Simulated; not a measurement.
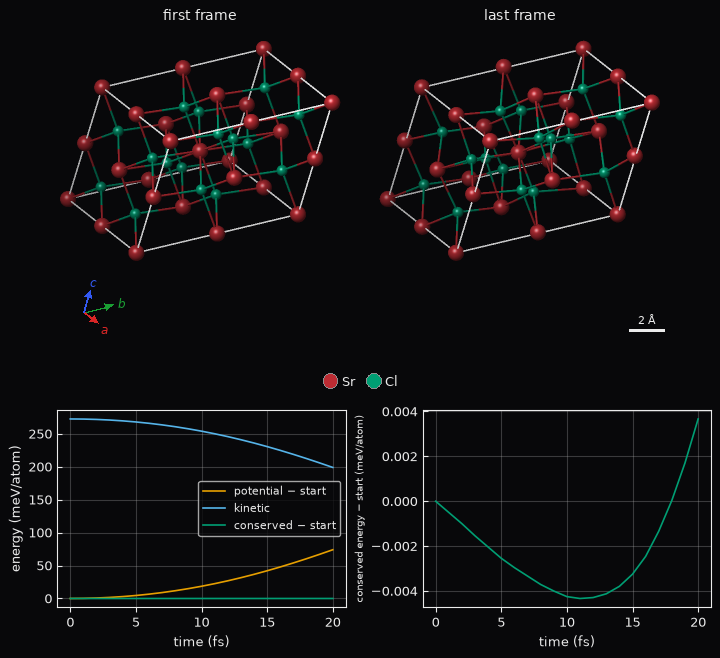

Molecular dynamics of a 24-atom cell of SrCl2 (built on the fluorite type), 20 fs long. A ball-and-stick model of the reduced simulation cell, seen from a free direction. Bonds to atoms that aren't drawn are left out. Lengths and directions refer to the drawn axes.

The calculation used an electronic-structure code, DFT, PBEsol, plane waves, PAW. Run with plane-wave cutoff 420 eV; k-point mesh 2 × 2 × 2; Fermi-Dirac smearing 0.19 eV; Nosé-Hoover thermostat (NVT); set temperature 2200 K; time step 1 fs.

> How well is the energy conserved, and can the run be trusted?

The conserved quantity stays between −0.0043 and 0.0037 meV per atom of its start. A straight-line fit has a slope that amounts to +0.0014 meV per atom over 20 fs (under 0.1 % of the mean kinetic energy), and the ripple about it is under 0.1 % of the kinetic energy's fluctuation. With a drift under 2 % and a ripple under 7 %, the integration is accurate. The mean temperature in the second half is 1848 K (standard deviation 142 K). The potential energy still changes at the end, so equilibrium isn't shown. The potential energy in the second half lies on average 43.8 meV per atom above the first frame.

The PBEsol dynamics run behind this (24 atoms in its input) took 4.5 min of wall time on 4 threads of Arm Neoverse N1, with a peak memory of 2.5 GiB. The command was `dft run input.yaml --threads 4 --pin off --max-ram 3686MiB --backend cpu --events-out ev --progress --plain --runs-dir out`. The host was shared, so the time is rough. The program was a development build.
